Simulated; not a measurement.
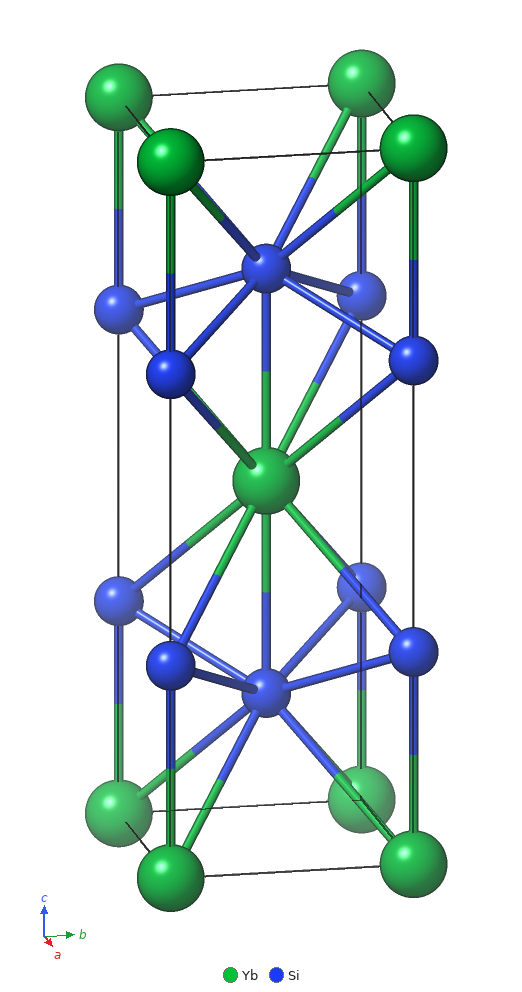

Shown here is a ball-and-stick view of the crystal, taken slightly off an axis. Thin lines show the conventional unit cell, with boundary atoms drawn in all their periodic places.

YbSi₂, space group I4/mmm (No. 139), a = 3.359 Å, b = 3.359 Å, c = 10.046 Å, α = 90.00°, β = 90.00°, γ = 90.00°. It goes back to a structure type filled with these elements by a generator (whether the compound takes this form wasn't checked). Earlier steps of the study, as a rule a relaxation of our own, may have changed the cell and positions, so they can lie some per cent off the listed ones. The program was used for an electronic-structure calculation on it.

This one geometry was computed with an electronic-structure code (DFT, plane waves, PAW) at five levels of theory: LDA, PBE, PBEsol, PBE with spin-orbit coupling and r2SCAN.

Which level gives the highest pressure at this volume, and what does that say about its equilibrium volume?

Answer. Highest: PBE (0.0 GPa) and PBE with spin-orbit coupling (-0.5 GPa), which points to the largest equilibrium volume. Lowest, with the smallest volume: LDA (-5.2 GPa). Levels within 0.5 GPa of each other can't be told apart.

How does the band gap change with the level of theory?

Answer. All levels give a metal.

Collect the results in a table.

Answer.
| level | cutoff (eV) | k-mesh of the run's cell | gap (eV) | pressure (GPa) |
| --- | --- | --- | --- | --- |
| LDA | 420 | 14×14×14 | metal | -5.2 |
| PBE | 420 | 14×14×14 | metal | 0.0 |
| PBEsol | 420 | 14×14×14 | metal | -3.0 |
| PBE with spin-orbit coupling | 420 | 14×14×14 | metal | -0.5 |
| r2SCAN | 500 | 14×14×14 | metal | -0.9 |

Gaps are taken on the k-mesh, the band path or extra points of each run.

Wall-clock times with 3 atoms in the input: PBEsol single point, 10 s; LDA single point, 10 s; r2SCAN single point, 34 s; PBE single point, 54 s; PBE single point with spin-orbit coupling, 2.3 min. They ran on 2 threads of Arm Neoverse V2. Launch command: `dft run input.yaml --threads 2 --pin off --max-ram 2662MiB --backend cpu --events-out ev --progress --plain --runs-dir out`. The times give a sense of scale, and aren't a controlled comparison. The hosts were shared with other jobs. The program was a development build.
